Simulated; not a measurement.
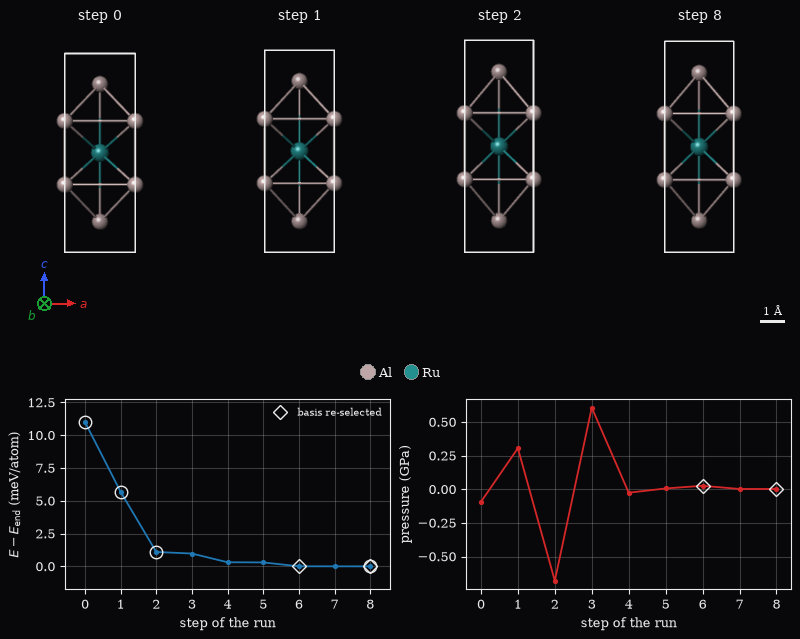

Frames of a relaxation of crystalline Al6Ru (built on the random type), marked on the history of the run. A ball-and-stick model of the cell of the calculation, seen along the b axis.

Case: random cell with space group Pmmm (No. 47).

All numbers below come from DFT PBE, scalar-relativistic, plane waves, PAW. Settings: plane-wave cutoff 420 eV; k-point mesh 12 × 6 × 6; occupations gaussian; smearing width 0.1 eV; no spin polarisation; cell and atoms relaxed; force threshold 0.01 eV/Å; at most 80 steps.

Describe the path.

Answer. After 6 accepted moves (8 points after the start) the energy has fallen by 11.0 meV per atom. Largest force component: 0.11 eV/Å at the start, 0.0014 eV/Å at the end. Pressure: −0.09 GPa at the start and 0.00 GPa at the end. The SCF was repeated twice at an unchanged geometry on a basis and grid sized afresh for the cell, which shifted the energy by 0.3 meV per atom at most. The largest moves relative to the cell, 0.050 Å, are those of Al atoms. Ru stays in place. Cell: a 2.968 → 2.900 Å (−2.3 %), b 5.963 → 5.837 Å (−2.1 %), c 8.357 → 8.864 Å (+6.1 %). Volume +1.5 %. Among the contacts that change: Al–Ru 2.895 → 3.106 Å, Al–Al 2.676 → 2.787 Å, Al–Al 2.567 → 2.653 Å, Al–Al 2.968 → 2.900 Å. The space group stays Pmmm (No. 47). Cost: 110 s on 1 thread of Intel(R) Xeon(R) 6975P-C (Granite Rapids) (shared host), peak memory 0.64 GiB. Energy changes below include the shifts from bases selected anew. From step 0 to 1: energy −5.3 meV per atom. From step 1 to 2: Al atoms move most (0.04 Å), volume +2.5 %, energy −4.6 meV per atom. From step 2 to 8: volume −0.9 %, energy −1.1 meV per atom.
